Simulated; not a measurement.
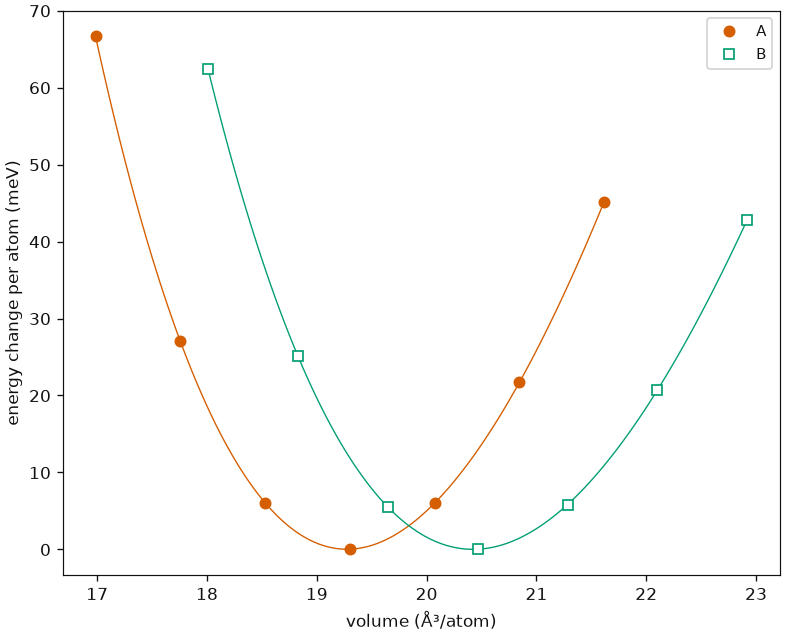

The figure compares two calculations of the energy against volume, each curve from its own zero. The first is for Al, space group Pm-3m (No. 221).

The cell holds 1 atom.

How it was computed, with an electronic-structure code: plane-wave DFT, scalar-relativistic PAW made under PBE with cores redone for the functional, no dispersion; the given relaxed cell is scaled uniformly, energy at zero smearing counts from the unscaled cell, pressure at the given Fermi-Dirac smearing is positive in compression. Level: LDA, no spin polarisation.

- wave cutoff: 420 eV
- smearing width: 0.1 eV
- k mesh: 13×13×13

In the second, the level changes from LDA to revPBE, each curve being scaled from that level's own relaxed cell.

Question: Which of A and B is the second calculation, and what did the change do?

Answer: B. The equilibrium volume rises from 19.27 to 20.42 Å³/atom (+6.0 %) and the bulk modulus falls from 62.5 to 55.6 GPa (−11 %). As usual, the local density approximation binds more tightly than this gradient-corrected functional.

V0 and the bulk modulus come from third-order Birch–Murnaghan fits.

Cost: 14 timed runs behind this took 0.38 to 1.1 s of wall time each (median 0.52 s), on 2 threads of Arm Neoverse V1 or Arm Neoverse V2. The hosts were shared, so the times are rough. The program was a development build.
